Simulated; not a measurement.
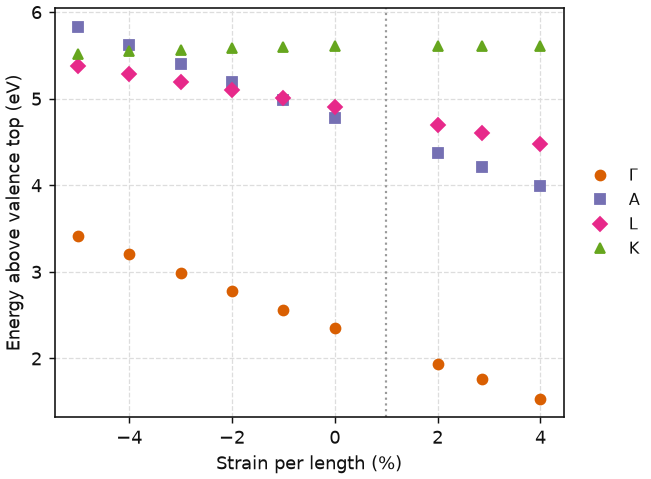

Lowest conduction level at each named k point, counted from the valence-band top at Γ. The names follow the standardised cell of this lattice; in reduced coordinates of the cell that was run, A is (0, 0, 0.5), L is (0.5, 0, 0.5) and K is (0.333, 0.333, 0). One run is left out (dotted line).

System: wurtzite GaN, space group P6_3mc, 4 atoms in the cell, relaxed with r2SCAN; unstrained, a = 3.183 Å, c = 5.184 Å (hexagonal axes). All lengths are scaled by the strain listed, and the atoms are relaxed again with r2SCAN. Points keep the names and reduced coordinates of the unstrained primitive cell. Method: r2SCAN, built-in PAW set, no spin polarisation, no spin-orbit coupling, 12×12×6 k mesh, 500 eV cutoff, fixed occupations.

| strain | Γ (eV) | A (eV) | L (eV) | K (eV) |
| --- | --- | --- | --- | --- |
| −5 % | 3.42 | 5.83 | 5.38 | 5.52 |
| −4 % | 3.20 | 5.62 | 5.29 | 5.55 |
| −3 % | 2.99 | 5.40 | 5.20 | 5.57 |
| −2 % | 2.77 | 5.19 | 5.10 | 5.58 |
| −1 % | 2.56 | 4.99 | 5.00 | 5.60 |
| 0 % | 2.35 | 4.78 | 4.90 | 5.61 |
| +2 % | 1.94 | 4.38 | 4.69 | 5.61 |
| +2.87 % | 1.76 | 4.21 | 4.60 | 5.61 |
| +4 % | 1.53 | 3.99 | 4.48 | 5.61 |

What does the missing run, at +1 %, give?

Fits through the other points give 2.14 eV at Γ, 4.58 eV at A, 4.80 eV at L and 5.61 eV at K (parabolas). The run itself gives 2.14, 4.58, 4.80 and 5.61 eV, within 0.01 eV of the estimates.

How fast do the levels move with strain?

Straight lines through the points have slopes of −210 at Γ, −205 at A, −100 at L and +9 at K (meV for each 1 % of strain).

Which of these conduction levels is lowest, and does that change?

The lowest is the one at Γ, over the whole range, so among these points the gap stays direct.

The PAW data sets were made with another functional. LDA, GGA and most meta-GGA functionals understate gaps.

Cost: 10 timed runs behind this (r2SCAN single point; inputs of 4 atoms) took 4.8 to 9.4 s of wall time each (median 6 s), on 2 to 4 threads of various AMD EPYC and Intel Xeon processors (where recorded). Launch command of the longest: `dft run input.yaml --threads 4 --pin off --max-ram 4608MiB --backend cpu --events-out ev --progress --plain --runs-dir out`. Some hosts were shared, and the program was a development build.
